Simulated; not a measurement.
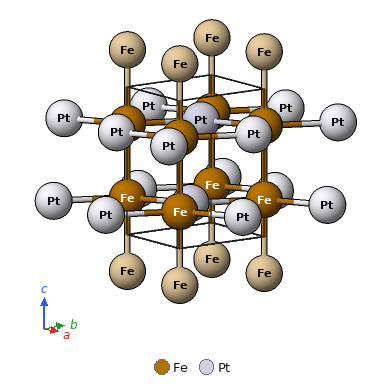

The figure gives a ball-and-stick picture of the atoms, viewed slightly off an axis. The frame is the conventional unit cell; atoms at its boundary are shown with their periodic copies. The bonded neighbours beyond the faces are included, in fainter colours. Cell: a = 4.18 Å, b = 4.18 Å, c = 4.50 Å, α = 90.00°, β = 90.00°, γ = 120.00°.

The structure was taken from a random cell made by a generator, so it need not be a real form of the compound. Earlier steps of the study may have refined or changed the cell and positions. A calculation with the program used it as input.

> In words:

Its composition is FePt. The structure has P6_3/mmc (No. 194) symmetry and a primitive hexagonal lattice. Atoms per cell: 4 (2 Fe, 2 Pt). Fe is surrounded by three Pt and two Fe in a distorted trigonal bipyramidal arrangement (about 2.4 Å to Pt, 2.2 Å to Fe). The coordination shell of Pt holds three Fe in a trigonal planar arrangement at about 2.4 Å. The bonds build a three-dimensional framework.

Method: DFT PBE, scalar-relativistic, plane waves, PAW; a kinetic-energy cutoff of 420 eV, 12×12×10 k-mesh, Gaussian smearing of 0.1 eV, collinear spins.

> Which atoms carry magnetic moments in this run, and how do they order?

The state reached is ferromagnetic. Sizes: Fe 2.8 μB and Pt 0.5 μB; net moment 6.8 μB in the run's cell of 4 atoms.

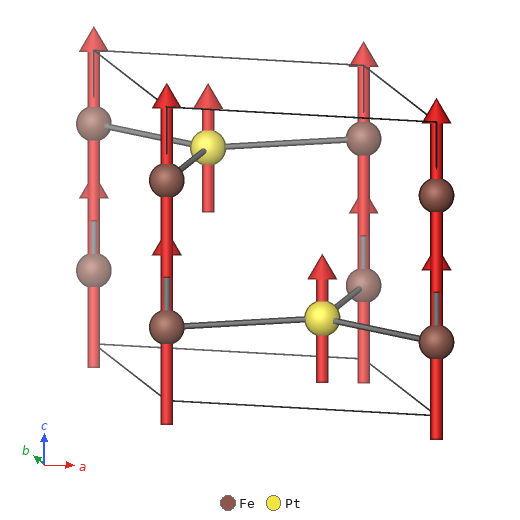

Site moments above 0.25 μB as arrows, small induced ones on non-metal atoms left out (red along the largest or up, blue against, purple across). The run's cell of 4 atoms is drawn.

> What is the band gap, if any?

No gap: in this calculation bands cross the Fermi level.

> How are the electrons shared out in a Bader analysis?

Fe +0.50 e; Pt -0.50 e.

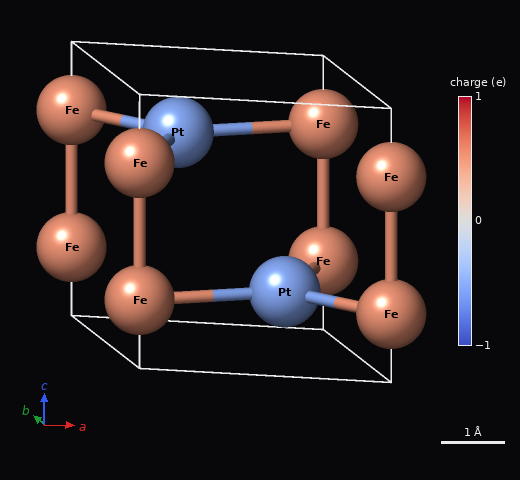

The atoms coloured by those charges. The run's cell of 4 atoms is drawn.

> Does the calculation find this structure at rest?

Yes. All forces vanish to within 0.01 eV/Å. The pressure is 0.0 GPa, close to zero.

Run time: the run behind this (4 atoms in its input, 2 SCF iterations) took 1.9 min of wall time on one thread of Arm Neoverse V2, with a peak memory of 0.7 GiB. Command: `dft run input.yaml --threads 1 --pin off --max-ram 2560MiB --backend cpu --events-out ev --progress --plain --runs-dir out`. The host was shared, so the time is rough. The program was a development build.
